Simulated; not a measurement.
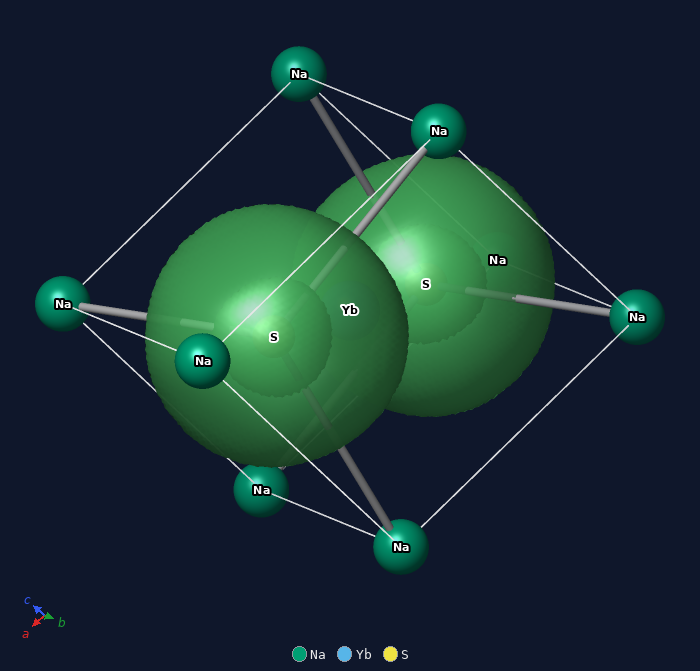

*NaYbS₂. Isosurface of the ELF at 0.75 (green), seen slightly off an axis. Only the valence region is drawn (cores and ρ < 0.01 e/Å³ removed). Sticks mark near contacts.*

Space group R-3m; a structure from a database of computed crystals, not necessarily the ambient phase; a generated structure, not necessarily the stable one; no Hubbard U on the f states.

The calculation used DFT PBE, spin-orbit coupling, plane waves, PAW.

Core electrons are frozen (PAW), and the valence fields are smoothed inside the atomic spheres.

The calculation's input:

```
crystal:
  lattice:
    - [1.9798345264, 1.1430579968, 6.6371033127]
    - [-1.9798345264, 1.1430579968, 6.6371033127]
    - [0.0, -2.2861159936, 6.6371033127]
  atoms:
    - { symbol: Na, position: [0.0, 0.0, 0.0] }
    - { symbol: Yb, position: [0.5, 0.5, 0.5], spin: 0.57, spin_axis: [0.0, 0.0, 1.0] }
    - { symbol: S, position: [0.7584301868, 0.7584301868, 0.7584301868] }
    - { symbol: S, position: [0.2415698132, 0.2415698132, 0.2415698132] }
basis:
  ecutwfc: 420
kpoints:
  mp_grid: { grid: [12, 12, 12] }
  band_path:
    path:
      - [[0.0, 0.0, 0.0], [0.5, 0.5, 0.5], [0.81355963, 0.18644037, 0.5]]
      - [[0.5, -0.18644037, 0.18644037], [0.5, 0.0, 0.0], [0.0, 0.0, 0.0], [0.34322019, -0.34322019, 0.0]]
      - [[0.65677981, 0.0, 0.34322019], [0.5, 0.0, 0.5], [0.0, 0.0, 0.0]]
    npoints: 10
hamiltonian:
  xc: pbe
scf:
  occupations: { method: gaussian, width: 0.1 }
output:
  forces: true
  stress: true
  eigenvalues: true
  populations: true
  dos: { projected: true, de: 0.02 }
  bader: false
  write_density: true
  write_potential: true
  elf: true
  volumetric_format: npy
magnetization:
  noncollinear: true
  spin_orbit: true
```

Command:

```sh
dft run input.yaml --threads 1 --pin off --max-ram 2560MiB --backend cpu --events-out ev --progress --plain --runs-dir out
```

> Where are the electrons localised?

The surface consists of two regions wrapped around S (the valence shell of each), counted in one cell of 4 atoms. Any copies at cell faces, edges or corners count once. Along the contacts the grid gives the following. Yb–S (2.73 Å): the ELF peaks at about 0.85 in the valence shell of S, 0.9 Å from its nucleus, and is about 0.30 at the midpoint (no shared electron pair shows on this line). Na–S (2.93 Å): the ELF peaks at about 0.85 in the valence shell of S, 0.9 Å from its nucleus, and is about 0.45 at the midpoint.

The PBE single point with spin-orbit coupling behind this (4 atoms in its input) took 14 min of wall time on one thread of Intel Xeon at 2.7 GHz, with a peak memory of 1.6 GiB. The host was shared with other jobs. The program was a development build.
